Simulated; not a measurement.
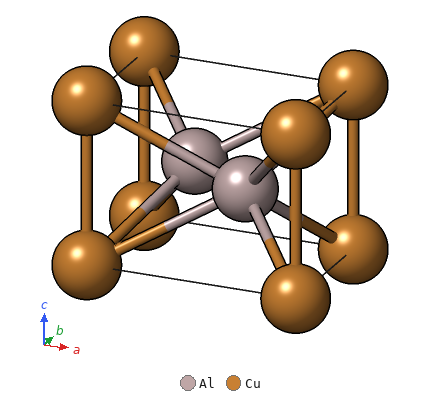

Al₂Cu (P6/mmm, No. 191): the geometry relaxed with the program, DFT r2SCAN, scalar-relativistic, plane waves, PAW; the starting structure was generated, so it need not be a known form of this composition.

```cif
data_structure
_symmetry_space_group_name_H-M 'P6/mmm'
_symmetry_Int_Tables_number 191
_cell_length_a 4.4488
_cell_length_b 4.4488
_cell_length_c 2.6477
_cell_angle_alpha 90.000
_cell_angle_beta 90.000
_cell_angle_gamma 120.000
_cell_volume 45.38
loop_
_atom_site_label
_atom_site_type_symbol
_atom_site_symmetry_multiplicity
_atom_site_Wyckoff_symbol
_atom_site_fract_x
_atom_site_fract_y
_atom_site_fract_z
_atom_site_occupancy
Al1 Al 2 d 0.33333 0.66667 0.50000 1
Cu1 Cu 1 a 0.00000 0.00000 0.00000 1
```

### What will a dark-field STEM-like image along [101] show? Simulation: incoherent imaging, intensity Z^1.6 per atom, probe width 0.76 Å, thin sample. The display is stretched by a gamma of 0.8; percentages refer to the linear signal. Shot noise and a slight drift were added.

The columns repeat on a centred rectangular net of 2.28 × 7.71 Å (plane group c2mm). The brightest columns hold 1 Cu per repeat; in falling brightness follow 1 Al (about 30 %). Brightness is counted from the darkest point of the image. The closest visible columns (Al and Cu) are 1.28 Å apart in projection. Along the beam the structure repeats every 5.18 Å (by the cell; the image doesn't show it).

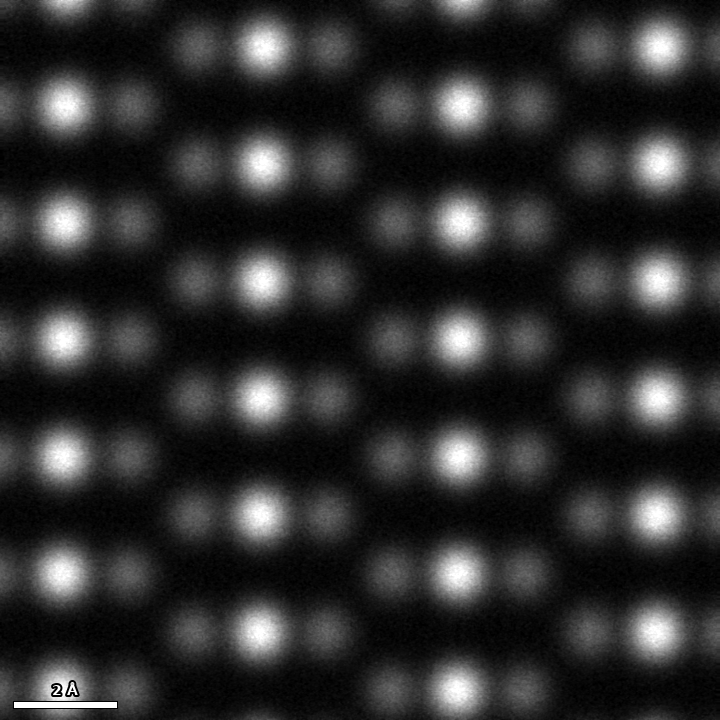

The simulated image.

The r2SCAN cell relaxation behind this (3 atoms in its input) needed 52 s of wall time on one thread of Intel Xeon 6975P-C (Granite Rapids), with a peak memory of 0.63 GiB. The command was `dft run input.yaml --threads 1 --pin off --max-ram 2560MiB --backend cpu --events-out ev --progress --plain --runs-dir out`. The host was shared with other jobs. The program was a development build.
